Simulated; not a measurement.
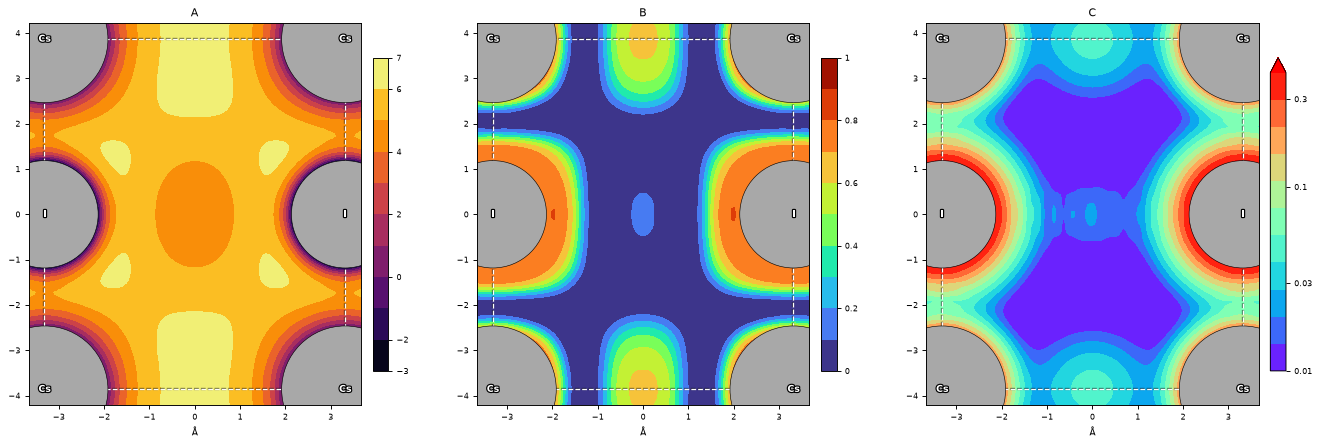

CsI: 3 fields on the (100) plane of the conventional cell, with unlabelled colour scales. Grey discs cover the atomic cores.

Space group P6₃/mmc; started from the wurtzite prototype, which need not be the ambient phase.

Method: DFT, r2SCAN, plane waves, PAW.

```xyz
4
Lattice="6.6338 0.0000 0.0000 -3.3169 5.7450 0.0000 0.0000 0.0000 7.7279" Properties=species:S:1:pos:R:3 pbc="T T T"
Cs    0.0000    3.8300    5.7959
Cs    3.3169    1.9150    1.9320
I     0.0000    3.8300    1.9317
I     3.3169    1.9150    5.7957
```

> Match the panels to the quantities (electron localisation function, electrostatic potential energy of an electron and valence pseudo-density).

Panel A: electrostatic potential energy of an electron (low next to the atoms, rising into the space between them). Panel B: electron localisation function. Panel C: valence pseudo-density.

Run time: the r2SCAN single point behind this (4 atoms in its input) took 8 s of wall time on 4 threads (processor not recorded). The command was `dft run input.yaml --threads 4 --pin off --max-ram 3686MiB --backend cpu --events-out ev --progress --plain --runs-dir out`. The program was a development build.
